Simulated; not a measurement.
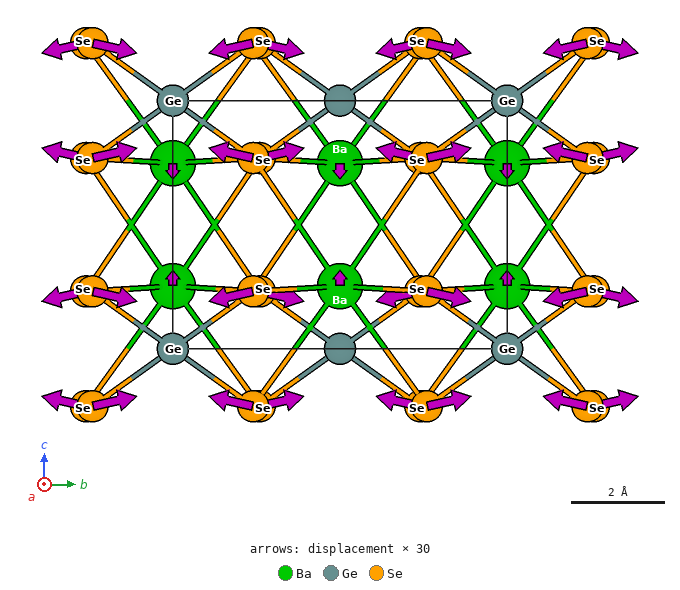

A relaxation of solid Ba$_{2}$GeSe$_{4}$ (built on the K2PdF4-12 type type). The starting structure is drawn; purple arrows show the displacements (the part carried along by the change of the cell is left out), 30 times their true length.

A ball-and-stick model of the conventional cell (2 times the calculation's cell), seen along the a axis. Lengths and directions refer to the drawn axes.

Theory: DFT, r2SCAN+rVV10, plane waves, PAW.

The input:
```yaml
crystal:
  lattice:
    - [5.6946358402, -3.612353111, -0.106926063]
    - [5.6946358402, 3.612353111, -0.106926063]
    - [-0.194268945, 0.0, 5.3696987021]
  atoms:
    - { symbol: Ba, position: [0.355050993, 0.355050993, 0.2523395073] }
    - { symbol: Ba, position: [0.644949007, 0.644949007, 0.7476604927] }
    - { symbol: Ge, position: [0.0, 0.0, 0.0] }
    - { symbol: Se, position: [0.1293088289, 0.6486695236, 0.7686377922] }
    - { symbol: Se, position: [0.3513304764, 0.8706911711, 0.2313622078] }
    - { symbol: Se, position: [0.8706911711, 0.3513304764, 0.2313622078] }
    - { symbol: Se, position: [0.6486695236, 0.1293088289, 0.7686377922] }
kpoints:
  mp_grid: { grid: [4, 4, 4] }
hamiltonian:
  xc: r2scan
  dispersion: rvv10
scf:
  occupations: { method: fermi_dirac, width: 0.03 }
relax:
  f_tol: 0.01
  cell: {}
  max_steps: 120
output:
  write_density: true
  write_potential: true
  elf: true
  volumetric_format: npy
```

Command:
```bash
dft run input.yaml --threads 4 --pin off --max-ram 4608MiB --backend cpu --events-out ev --progress --plain --runs-dir out
```

Question: Atoms of which element are displaced furthest, and by how much?

Answer: Selenium: up to 0.033 Å, against 0.012 Å for barium.

Question: Describe the change and its energy.

Answer: The largest moves relative to the cell, 0.033 Å, are those of Se4, Se5, Se6 and Se7. Se7 goes along [0 −3 1]. By element the largest moves are Se 0.033 Å, Ba 0.012 Å. Ge stays in place. Cell: a 11.391 → 11.520 Å (+1.1 %), b 7.225 → 7.324 Å (+1.4 %), c 5.373 → 5.350 Å (−0.4 %). Volume +2.1 %. Near-neighbour distances that change, for instance: Ba1–Se5 3.474 → 3.534 Å, Ba1–Se4 3.246 → 3.276 Å, Ba1–Se5 (another image) 3.274 → 3.297 Å, Ba1–Se4 (another image) 3.354 → 3.373 Å. The space group stays C2/m (No. 12). Over 6 accepted moves (7 points after the start) the energy falls by 21.8 meV per cell of the calculation. Largest force component: 0.14 eV/Å at the start, 0.0013 eV/Å at the end. The pressure goes from 0.71 to 0.00 GPa. At 1 point the geometry stayed and the basis and grid were re-selected for the new cell (energy shift of 0.3 meV per cell of the calculation at most each time). Cost: 100 s on 4 threads of Arm Neoverse V2, on a shared host, peak memory 1.5 GiB.
